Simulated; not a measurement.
YPb3 (space group Pm-3m, No. 221): the input geometry of an electronic-structure calculation (not necessarily at equilibrium).

```xyz
4
Lattice="4.8986 0.0000 0.0000 0.0000 4.8986 0.0000 0.0000 0.0000 4.8986" Properties=species:S:1:pos:R:3 pbc="T T T"
Y     0.0000    0.0000    0.0000
Pb    0.0000    2.4493    2.4493
Pb    2.4493    2.4493    0.0000
Pb    2.4493    0.0000    2.4493
```

Bonds are taken as Pb–Pb below 3.9 Å; Y is left out of the net, as the electropositive filling of the structure; no other contact counts. The graph is simplified in the usual way: terminal and isolated atoms are pruned, two-connected atoms become edges.

What net does this leave?

The result is a uninodal 8-connected, three-periodic net: Pb is an 8-connected node. It is the reo net, known from the oxygen array of ReO3. It is a single net, without interpenetration.

| node | links | point symbol | coordination sequence |
| --- | --- | --- | --- |
| Pb | 8 | 3^8.4^8.5^8.6^4 | 8 30 68 126 180 286 |

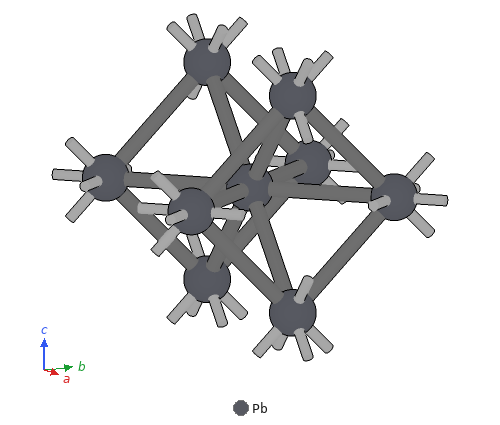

Nodes are coloured by element. Short stubs are edges that leave the cut-out.
